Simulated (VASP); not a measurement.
# Geometry relaxation, with input and output: SnGe

SnGe (F-43m, 2 atoms in the cell), set up with DFT, plane waves, PAW, settings varied from a PBE run (VASP 6.6.1).

The structure was built on a prototype by a generator.

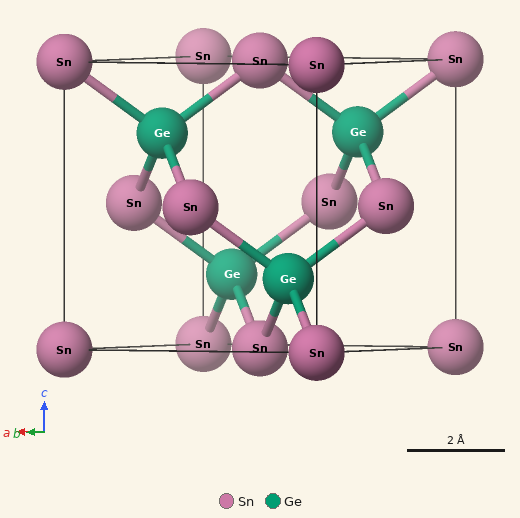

The starting structure (ball-and-stick view of the cell 4 times as large as that of the calculation, set on its symmetry axes, seen at an oblique angle).

INCAR:
```
ENCUT = 600.000000
SIGMA = 0.020000
EDIFF = 1.00e-07
EDIFFG = -5.00e-03
GGA = PE
PREC = Accurate
IBRION = 2
ISIF = 3
ISMEAR = -1
NBANDS = 21
LASPH = .TRUE.
LCHARG = .FALSE.
LWAVE = .FALSE.
LREAL = .FALSE.
NELM = 83
NSW = 30
ISPIN = 2
MAGMOM = 1.0
```

KPOINTS:
```
KPOINTS created by Atomic Simulation Environment
0
Gamma
6 6 6
0 0 0
```

POSCAR:
```
Sn Ge
 1.0000000000000000
     0.0000000000000000    2.9854782420000001    2.9854782420000001
     2.9854782420000001    0.0000000000000000    2.9854782420000001
     2.9854782420000001    2.9854782420000001    0.0000000000000000
 Sn  Ge
   1   1
Cartesian
  0.0000000000000000  0.0000000000000000  0.0000000000000000
  1.4927391210000001  1.4927391210000001  1.4927391210000001
```

Machine: 1 CPU thread, shared host.

Launch command:
```bash
mpirun -np 1 vasp_std
```

What the run reported:

- outcome: refused by the program
- space group (tolerance 0.01 Å): F-43m (216)

What went wrong:

Some settings of this run were drawn to be unusual or wrong (NELM = 83; NSW = 30; ISPIN = 2; MAGMOM = 1.0). The program refused the input: “ERROR: You have set 1 value(s) for MAGMOM; however for spin-polarized calculations (ISPIN=2), MAGMOM has to be a list of NIONS values. NIONS=2 in your calculation. ----> I REFUSE TO CONTINUE WITH THIS SICK JOB ... BYE!!! <----”

The VASP run behind this (2 atoms in its input) lasted 0.4 s of wall time on one MPI rank of Intel Xeon 6975P-C. The machine was shared with other jobs, which can slow a run.
